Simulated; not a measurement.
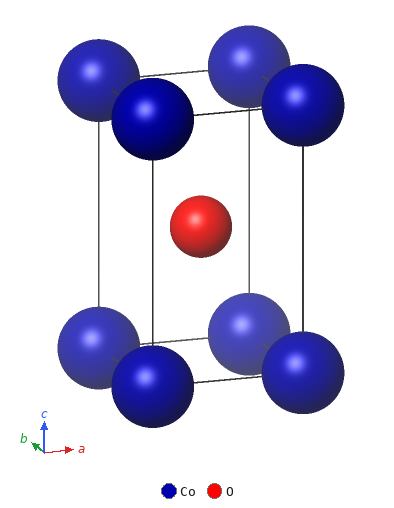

Spheres-only drawing of the structure, looking slightly off an axis. Lines trace the edges of the simulation cell.

```
CELL_PARAMETERS angstrom
2.80900 0.00000 0.00000
0.00000 2.80900 0.00000
0.00000 0.00000 4.86894
ATOMIC_POSITIONS crystal
Co 0.00000 0.00000 0.00000
O 0.50000 0.50000 0.50000
```

The numbers come from DFT, PAW plane waves, r2SCAN, using plane-wave cutoff 500 eV, the zone sampled with 12×12×7 points, Fermi-Dirac smearing of 0.1 eV, no spin polarisation (a spin-restricted run, not always the ground state). The pressure of the cell is -24 GPa.

> Give the Bader charge of each element.

Co +0.56 e; O -0.56 e.

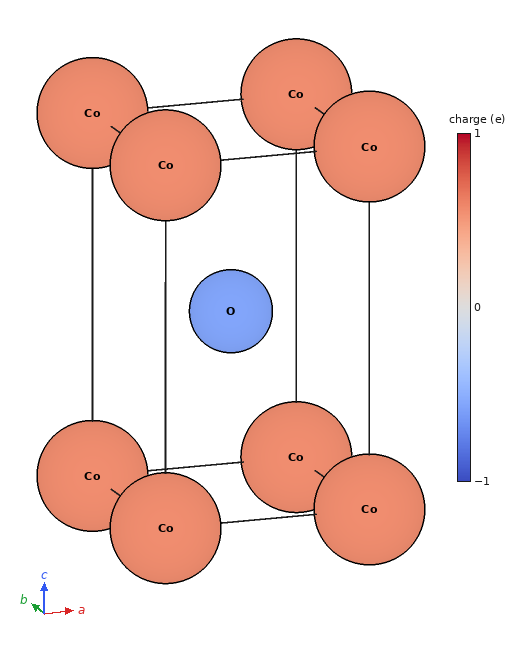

The atoms coloured by those charges.

The model is a generated cell, made by putting these elements into a known structure type (the compound may or may not exist in this form); its atoms and cell weren't optimised. It went into a calculation with the program.

At this level of theory the cell isn't at rest (stretched, at -24 GPa), so its distances can differ from those at equilibrium, the more so the softer the solid.

The run behind this (2 atoms in its input) took 11 s of wall time on one thread (processor not recorded). The program was a development build.
